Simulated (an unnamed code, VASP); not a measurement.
**Cross-check of V (free-standing triangular V monolayer, spacing 2.841 A) between VASP and the unnamed code**

Aim: how closely do two programs agree when they are given the same cell, functional and k mesh?

Calculated with the unnamed code; plane waves, with VASP 6.6.1 beside it; single point at PBE and single point at PBE, DFT+U.

## Step 1: Set-up

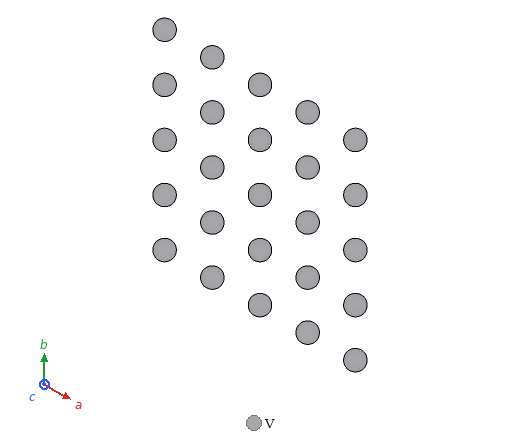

Start, viewed from above; vanadium grey. 2×4×1 cells are drawn. Some periodic images of atoms are drawn too.

The cell holds 2 atoms: 2 V. Its edges and angles: a = 5.682 Å, b = 2.841 Å, c = 14.000 Å, α = 90.0°, β = 90.0°, γ = 120.0°. It derives from V (free-standing triangular V monolayer, spacing 2.841 A), repeated 2×1×1. As first built, before any earlier steps moved the atoms: model lattice. Vacuum lies along c.

## Step 2: unnamed code: single point, PBE

The unnamed code runs on its default PAW (the set named soft_2) files.

With cell and atoms fixed, the geometry can't cause a difference; cores, projectors, grids and the points listed under the comparison can.

The input, input.yaml:

```yaml
crystal:
  lattice:
    - [5.682, 0.0, 0.0]
    - [-1.4205, 2.460378, 0.0]
    - [0.0, 0.0, 14.0]
  atoms:
    - { symbol: V, position: [0.0, 0.0, 0.5], spin: 2.0 }
    - { symbol: V, position: [0.5, 0.0, 0.5], spin: -2.0 }
hamiltonian:
  xc: pbe
  pseudopotentials: { kind: paw }
magnetization:
  spin_polarized: true
kpoints:
  mp_grid: { grid: [9, 9, 1] }
scf:
  occupations: { method: gaussian, width: 0.05 }
  n_extra_bands: 8
output:
  forces: true
  eigenvalues: true
```

Started as:

```sh
$ dft run input.yaml --threads 2 --pin off --max-ram 4608MiB --backend cpu --events-out ev --progress --plain --runs-dir out
```

Numbers of over 12 decimals in the logs are rounded to 6 here.

Log:

```text
scf.n_extra_bands = 8 over 13 filled bands (N_el = 26.0): the run solves 21 bands
Engine: dft, aarch64-unknown-linux-gnu
Pseudopotentials: kind: paw
Pseudopotential: V, paw, valence charge 13, recommended cutoff 420 eV (normal), V.paw
Functional definition: PBE
  parameter kappa = 0.804
  parameter beta = 0.066725
  exchange = pbe_x(kappa = kappa, mu = beta*pi^2/3)
  correlation = pbe_c(beta = beta)
Crystal: 2 atoms, lattice volume = 195.718 Å³
Basis set: ecut = 420 eV, 3863 PW (Γ), exchange–correlation on 80×40×192 points (8 copies of the dense FFT grid, shifted against one another)
Bands: 21, of which v1, the nominal top of the filled ones, is band 13 counted from 1 (12 counted from 0)
Symmetry: 8 space group operations
Space group: Pmmm (ITA 47), of the structure as read, at distance tolerance 5.8e-5 Å
Magnetic group: BNS 47.255 (UNI 353), of the structure as read, at distance tolerance 5.8e-5 Å
k-points: 25 of 81
Non-local potential: V, projectors of the file, l = 0: 3, l = 1: 2, l = 2: 3, l = 3: 1
PAW form: soft (Blöchl's): semilocal exchange-correlation on the pseudo side does not see the compensation charge
PAW one-centre angular grid: V, 590 points (default); XC on 64 Gauss nodes
Initial density: superposition of atomic densities (neutral atoms: chi_scale 0, normalization atom)
Starting moments: Σ|m| = 4 μB on 2 of 2 sites
Starting magnetic order: antiferromagnet; a translation exchanges its spin sublattices: spin-degenerate at every k-point
Initial wavefunctions: pseudopotential atomic-orbital guess
Functional: x = pbe(κ = 0.804, μ = 0.219515), c = pbe(β = 0.066725)
SCF iter   1: F=—  HF=-5819.608308 eV  |F-HF|=—  |Δ(HF+E_count)|=         —  Δρ=1.18e-2 (↑1.18e-2 ↓1.18e-2)  dr2=2.01e0  dr2_m=5.47e-2  M=0.000 μB ∫|m|=3.926 μB  β_m=0.30  ethr=3.10e-3  ⟨swp⟩=7.4  Hψ=2640  notcnv=0
Mixer restart at iter 1: flushing history
preconditioner: auto → LDOS  [metal: Δε(μ)=0.008 eV  Ē_g=3.175 eV  σ=0.050 eV  W_gap=0.09  n_scr=22 (ndim 8)  ℏωp=8.4 eV  f_vac=0.635  D(μ)=9.46/eV (n_scr^D=94)]
spin=Collinear: LDOS preconditioning applied to the charge; magnetization (m = ρ↑ − ρ↓) channel mixes plain (no charge-response kernel on spin).
SCF iter   2: F=—  HF=-5819.673000 eV  |F-HF|=—  |Δ(HF+E_count)|=   6.47e-2  Δρ=9.25e-3 (↑9.25e-3 ↓9.25e-3)  dr2=9.94e-1  dr2_m=7.29e-2  M=0.000 μB ∫|m|=4.518 μB  β_m=0.52  ethr=3.10e-3  ⟨swp⟩=2.0  Hψ=847  notcnv=0  defer=35
preconditioner: auto → Resta (q_TF=auto, 1.949 Å⁻¹)  ε∞=7.9  [insulator: Δε(μ)=0.072 eV  Ē_g=3.184 eV  σ=0.050 eV  W_gap=0.54  n_scr=22 (ndim 8)  ℏωp=8.4 eV  f_vac=0.636  D(μ)=5.54/eV (n_scr^D=34)  ε∞_Penn≈7.9  vacuum switching on, ρ_ref=7.4e-4 e/Å³]
spin=Collinear: Resta preconditioning applied to the charge; magnetization (m = ρ↑ − ρ↓) channel mixes plain (no charge-response kernel on spin).
SCF iter   3: F=—  HF=-5819.859386 eV  |F-HF|=—  |Δ(HF+E_count)|=   1.86e-1  Δρ=8.47e-3 (↑8.47e-3 ↓8.47e-3)  dr2=2.47e-1  dr2_m=1.09e-1  M=0.000 μB ∫|m|=5.282 μB  β_m=0.42  ethr=3.10e-3  ⟨swp⟩=2.1  Hψ=786  notcnv=0  defer=43
SCF iter   4: F=—  HF=-5819.900750 eV  |F-HF|=—  |Δ(HF+E_count)|=   4.14e-2  Δρ=3.10e-3 (↑3.10e-3 ↓3.10e-3)  dr2=4.47e-2  dr2_m=1.06e-2  M=0.000 μB ∫|m|=5.531 μB  β_m=0.66  ethr=9.52e-4  ⟨swp⟩=2.2  Hψ=946  notcnv=0  defer=46
SCF iter   5: F=—  HF=-5819.912256 eV  |F-HF|=—  |Δ(HF+E_count)|=   1.15e-2  Δρ=1.65e-3 (↑1.65e-3 ↓1.65e-3)  dr2=1.65e-2  dr2_m=3.34e-3  M=0.000 μB ∫|m|=5.716 μB  β_m=0.67  ethr=1.72e-4  ⟨swp⟩=2.0  Hψ=811  notcnv=0  defer=47
SCF iter   6: F=—  HF=-5819.913010 eV  |F-HF|=—  |Δ(HF+E_count)|=   7.54e-4  Δρ=5.38e-4 (↑5.38e-4 ↓5.38e-4)  dr2=4.28e-3  dr2_m=2.21e-4  M=0.000 μB ∫|m|=5.693 μB  β_m=0.83  ethr=6.36e-5  ⟨swp⟩=2.0  Hψ=781  notcnv=0  defer=47
SCF iter   7: F=—  HF=-5819.913882 eV  |F-HF|=—  |Δ(HF+E_count)|=   8.72e-4  Δρ=5.12e-4 (↑5.12e-4 ↓5.12e-4)  dr2=8.33e-4  dr2_m=4.11e-4  M=0.000 μB ∫|m|=5.712 μB  β_m=0.92  ethr=1.65e-5  ⟨swp⟩=2.0  Hψ=652  notcnv=0  defer=47
SCF iter   8: F=—  HF=-5819.914831 eV  |F-HF|=—  |Δ(HF+E_count)|=   9.49e-4  Δρ=1.89e-4 (↑1.89e-4 ↓1.89e-4)  dr2=7.15e-5  dr2_m=4.70e-5  M=0.000 μB ∫|m|=5.695 μB  β_m=0.96  ethr=3.20e-6  ⟨swp⟩=2.0  Hψ=664  notcnv=0  defer=47
SCF iter   9: F=—  HF=-5819.914848 eV  |F-HF|=—  |Δ(HF+E_count)|=   1.71e-5  Δρ=3.35e-5 (↑3.35e-5 ↓3.35e-5)  dr2=7.51e-6  dr2_m=4.72e-7  M=0.000 μB ∫|m|=5.695 μB  β_m=0.98  ethr=2.75e-7  ⟨swp⟩=2.0  Hψ=758  notcnv=0  defer=47
SCF iter  10: F=—  HF=-5819.914844 eV  |F-HF|=—  |Δ(HF+E_count)|=   4.54e-6  Δρ=1.95e-5 (↑1.95e-5 ↓1.95e-5)  dr2=9.96e-7  dr2_m=4.17e-7  M=0.000 μB ∫|m|=5.695 μB  β_m=0.99  ethr=2.89e-8  ⟨swp⟩=2.3  Hψ=706  notcnv=0  defer=47
SCF iter  11: F=—  HF=-5819.914844 eV  |F-HF|=—  |Δ(HF+E_count)|=   1.87e-8  Δρ=3.74e-6 (↑3.74e-6 ↓3.74e-6)  dr2=1.05e-7  dr2_m=9.38e-9  M=0.000 μB ∫|m|=5.695 μB  β_m=0.99  ethr=3.83e-9  ⟨swp⟩=2.6  Hψ=918  notcnv=0  defer=47
SCF iter  12: F=—  HF=-5819.914844 eV  |F-HF|=—  |Δ(HF+E_count)|=   1.77e-8  Δρ=2.27e-6 (↑2.27e-6 ↓2.27e-6)  dr2=1.32e-8  dr2_m=5.99e-9  M=0.000 μB ∫|m|=5.695 μB  β_m=0.99  ethr=4.05e-10  ⟨swp⟩=2.0  Hψ=651  notcnv=0  defer=47
SCF iter  13: F=-5819.914844 eV  HF=-5819.914844 eV  |F-HF|=1.12e-9  |Δ(HF+E_count)|=   2.17e-9  Δρ=1.32e-6 (↑1.32e-6 ↓1.32e-6)  dr2=6.88e-9  dr2_m=1.67e-9  M=0.000 μB ∫|m|=5.695 μB  ethr=5.08e-11  ⟨swp⟩=8.8  Hψ=2085  notcnv=0
SCF 1 converged in 13 iterations: F = -5819.914844 eV  dr2 = 6.88e-9
  greatest PAW one-centre occupation: 0.999 electrons in one spin orbital (limit 2), on the V atom at site 1 (counted from 0), in its partial waves of l = 0
SCF converged after 13 iterations
Magnetization: 0.0000 μB (13.0000 up, 13.0000 down)
Absolute magnetization: 5.6946 μB (∫|ρ↑−ρ↓|, with the PAW one-centre terms)
Spin contamination: 2.5323 ħ² per cell (⟨S²⟩ above its minimum at these occupations)
Per-site moments (μB) at R_I (Å): [(2.422130, 1.171912), (-2.422130, 1.171912)]
Free energy (F): -5819.914844 eV
Harris-Foulkes:  -5819.914844 eV  (|F-HF|=1.12e-9)
Internal energy: -5819.907813 eV  (E = F + TS)
E sigma→0 (E₀):  -5819.911329 eV
Entropy (-TS):   -0.007031 eV (-3.515 meV/atom)
Fermi energy:    -1.227956 eV
--- Per-component energies (eV) ---
  E_band       = -746.852303
  E_kinetic    = 661.491953
  E_local      = -10219.734034  (includes V_loc(G=0)·N_el)
  E_nonlocal   = -79.999809
  E_hartree    = 4807.669469
  E_xc         = -253.220157
  E_vxc        = -320.240953  (∫ρ·V_xc dr)
  E_paw        = -2231.121817  (= ΣΔE_a)
  E_vpaw       = -403.700597  (= ΣTr[D̂ρ^β])
  E_aug_tail   = 0.000535  (compensation charges beyond the density's cutoff)
  E_ewald      = 1495.006048
  E_smearing   = -0.007031  (= −TS)
  E_closure    = 0.000000  (closes the sum)
  Σ components = -5819.914844   (vs F -5819.914844, Δ=0.00e0)
--- Forces (eV/Å), atoms counted from 1 ---
  atom   1  V      0.00000000     0.00000000     0.00000000
  atom   2  V      0.00000000     0.00000000     0.00000000
  max |Σ_I F_I| component: 4.92e-28 eV/Å
--- Band table (eV; the first three rows and the last of 50) ---
  k-point 0 ↑: bands = [... 9 lower, -3.1850, -2.0758, -1.7581, -0.8288, -0.7926, -0.5435, -0.1416, 0.6002, ... 4 higher]
  k-point 1 ↑: bands = [... 9 lower, -2.9506, -1.9862, -1.6493, -1.2113, -1.0668, -0.1820, -0.1730, 0.2960, ... 4 higher]
  k-point 2 ↑: bands = [... 9 lower, -2.3497, -1.8123, -1.7566, -1.7525, -1.3954, -0.6538, 0.1718, 0.6778, ... 4 higher]
  k-point 24 ↓: bands = [... 9 lower, -2.3838, -2.1367, -1.3875, -1.2478, -0.9675, -0.9398, -0.3856, 1.1017, ... 4 higher]
```

Elapsed: 5.3 s, on 2 threads of Arm Neoverse V1, shared host; peak memory 0.54 GiB; 10 s of CPU time.

## Step 3: VASP: single point, PBE

The same cell, functional, mesh and smearing now go to VASP, with its own data sets and cutoff.

Lines of VASP's logs that name or quote its potential files are left out.

The input, INCAR:

```
SYSTEM = V
PREC = Normal
ENCUT = 350
EDIFF = 1E-06
NELM = 150
ISMEAR = 0
SIGMA = 0.05
LREAL = .FALSE.
ALGO = Normal
GGA = PE
NBANDS = 20
ISPIN = 2
MAGMOM = 2 -2
LMAXMIX = 4
LORBIT = 11
LWAVE = .FALSE.
LCHARG = .FALSE.
KPAR = 2
AMIX = 0.2
BMIX = 1E-04
AMIX_MAG = 0.8
BMIX_MAG = 1E-04
NEDOS = 1200
LASPH = .TRUE.
```

The input, POSCAR:

```
V
1.0
    5.6820000000      0.0000000000      0.0000000000
   -1.4205000000      2.4603780000      0.0000000000
    0.0000000000      0.0000000000     14.0000000000
V
2
Direct
    0.0000000000      0.0000000000      0.5000000000
    0.5000000000      0.0000000000      0.5000000000
```

The input, KPOINTS:

```
Automatic mesh
0
Gamma
9 9 1
0 0 0
```

Potentials, in the order of the species: V_sv (PBE family, release 64).

Started as:

```sh
$ mpirun -np 2 vasp_std
```

Log:

```text
[banner, memory and clock lines left out]
running    2 mpi-ranks, on    1 nodes
 distrk:  each k-point on    1 cores,    2 groups
 distr:  one band on    1 cores,    1 groups

 POSCAR found type information on POSCAR V
 POSCAR found :  1 types and       2 ions
 LDA part: xc-table for (Slater+PW92), standard interpolation
 POSCAR, INCAR and KPOINTS ok, starting setup
 FFT: planning ... GRIDC
 FFT: planning ... GRID_SOFT
 FFT: planning ... GRID
 WAVECAR not read
 entering main loop
       N       E                     dE             d eps       ncg     rms          rms(c)
DAV:   1     0.169271647527E+03    0.16927E+03   -0.13985E+04  2888   0.771E+02
DAV:   2    -0.920052752409E+01   -0.17847E+03   -0.17581E+03  2216   0.305E+02
DAV:   3    -0.141852575726E+02   -0.49847E+01   -0.47330E+01  2568   0.531E+01
DAV:   4    -0.143084627601E+02   -0.12321E+00   -0.12236E+00  2376   0.670E+00
DAV:   5    -0.143108890725E+02   -0.24263E-02   -0.24244E-02  2476   0.902E-01    0.141E+01
DAV:   6    -0.131531998695E+02    0.11577E+01   -0.73086E+00  2416   0.178E+01    0.448E+00
DAV:   7    -0.129474374812E+02    0.20576E+00   -0.55225E-01  2232   0.384E+00    0.336E+00
DAV:   8    -0.130172965730E+02   -0.69859E-01   -0.31656E-01  2688   0.199E+00    0.297E+00
DAV:   9    -0.131077327438E+02   -0.90436E-01   -0.92233E-01  2500   0.418E+00    0.101E+00
DAV:  10    -0.131206377994E+02   -0.12905E-01   -0.43654E-02  2200   0.155E+00    0.751E-01
DAV:  11    -0.131194128323E+02    0.12250E-02   -0.20103E-02  2468   0.768E-01    0.403E-01
DAV:  12    -0.131215187909E+02   -0.21060E-02   -0.26274E-03  2372   0.364E-01    0.213E-01
DAV:  13    -0.131226339934E+02   -0.11152E-02   -0.98185E-04  2228   0.270E-01    0.126E-01
DAV:  14    -0.131228770785E+02   -0.24309E-03   -0.12071E-03  2548   0.193E-01    0.925E-02
DAV:  15    -0.131230276411E+02   -0.15056E-03   -0.31926E-04  2488   0.128E-01    0.185E-02
DAV:  16    -0.131230289665E+02   -0.13254E-05   -0.10720E-05  2396   0.271E-02    0.111E-02
DAV:  17    -0.131230297167E+02   -0.75016E-06   -0.64453E-06  2056   0.217E-02
   1 F= -.13123030E+02 E0= -.13119441E+02  d E =-.717792E-02  mag=     0.0000
```

[end of part 1 of 2]

[Lines on the potential files, build, host, timing and source positions are cut from VASP's logs without a mark.]

[Logs are printed without paths, hosts, clocks, repeated set-up lines and the standing remarks that a program may print on its own settings, such as how far it seeks lower states.]

[Hosts, paths, dates, database ids (printed as entryN), source tags and the programs' standing remarks are cut or masked in the printed files.]
